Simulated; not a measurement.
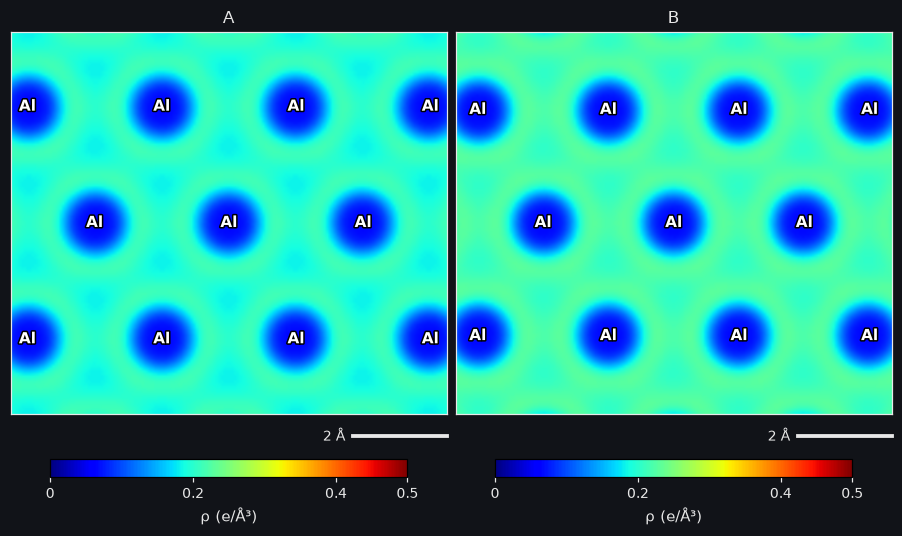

Al. The valence electron density of two cells that differ in size, on the (001) plane of each (indices in the axes of the calculation cell), at one length scale and on one colour scale; one has 15.5 and the other 16.9 Å³ an atom.

Method: DFT, RPBE, plane waves (420 eV) with PAW, scalar-relativistic.

The larger cell:

```xyz
4
Lattice="2.8633 0.0000 0.0000 -1.4317 2.4797 0.0000 0.0000 0.0000 9.5016" Properties=species:S:1:pos:R:3 pbc="T T T"
Al    0.0000    0.0000    0.0000
Al    0.0000    0.0000    4.7508
Al    0.0000    1.6531    2.3754
Al    1.4317    0.8266    7.1262
```

The smaller cell: a = 2.785 Å, b = 2.785 Å, c = 9.241 Å, α = 90.00°, β = 90.00°, γ = 120.00°.

Which panel shows the smaller cell, and what does the compression change?

Panel B is the smaller cell, by 8 % in volume. From the larger cell to the smaller, Al–Al goes from 2.86 to 2.78 Å, and the density at its midpoint from 0.2 to 0.22 e/Å³.

Time and hardware: of two timed runs behind this (inputs of 4 atoms), the shorter took 1.8 s of wall time and the longer 2.2 s, on 2 threads of Intel Xeon 6975P-C (Granite Rapids). Among them: RPBE equation of state, 1.8 s. The hosts were shared, and the program was a development build.
